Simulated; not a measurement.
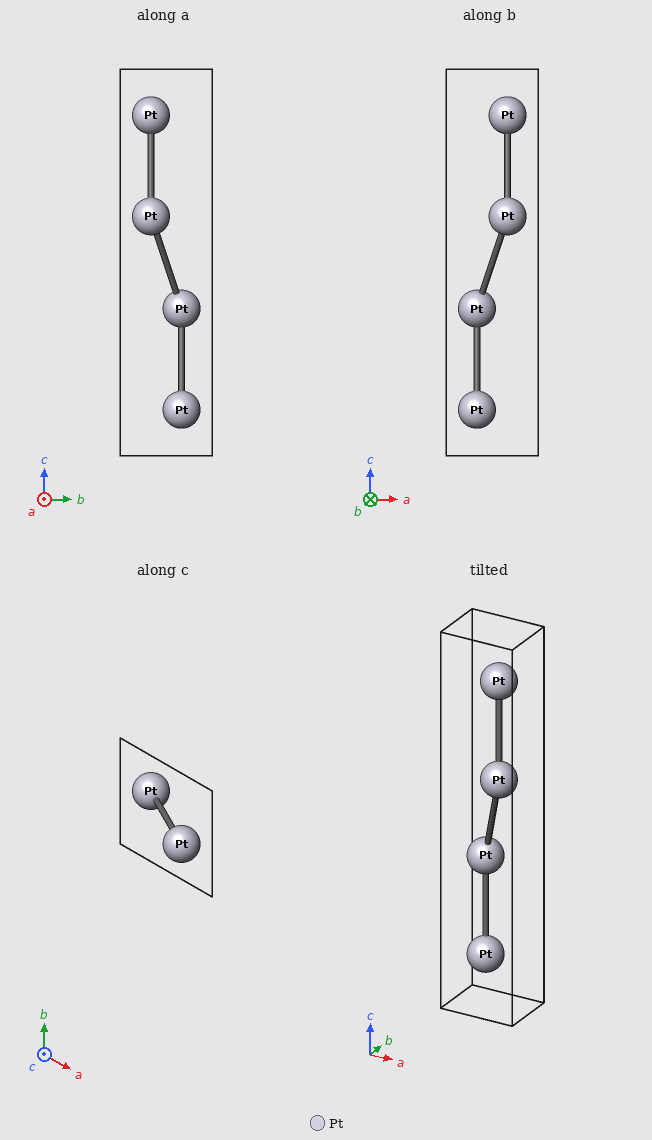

Ball-and-stick representation of a periodic structure, projected along the a axis, along the b axis, along the c axis and slightly off an axis. Thin lines show the conventional unit cell, with boundary atoms drawn in all their periodic places.

Lattice parameters: a = 2.7199 Å, b = 2.7199 Å, c = 9.9233 Å, α = 90.000°, β = 90.000°, γ = 120.000°.

Q: Put the structure into a CIF in P1 with every atom of the cell, with free fractional coordinates to two decimals.

A:
```cif
data_structure
_symmetry_space_group_name_H-M 'P 1'
_symmetry_Int_Tables_number 1
_cell_length_a 2.7199
_cell_length_b 2.7199
_cell_length_c 9.9233
_cell_angle_alpha 90.000
_cell_angle_beta 90.000
_cell_angle_gamma 120.000
_cell_volume 63.58
loop_
_atom_site_label
_atom_site_type_symbol
_atom_site_fract_x
_atom_site_fract_y
_atom_site_fract_z
_atom_site_occupancy
Pt1 Pt 0.3333 0.6667 0.38 1
Pt2 Pt 0.6667 0.3333 0.88 1
Pt3 Pt 0.6667 0.3333 0.62 1
Pt4 Pt 0.3333 0.6667 0.12 1
```

The structure was taken from a textbook structure type filled with this element (whether it is the usual form wasn't checked). The final geometry of a relaxation with DFT r2SCAN, scalar-relativistic, plane waves, PAW is shown.

The r2SCAN cell relaxation behind this (4 atoms in its input) took 4.7 min (wall time) on one thread (processor not recorded). The program was a development build.
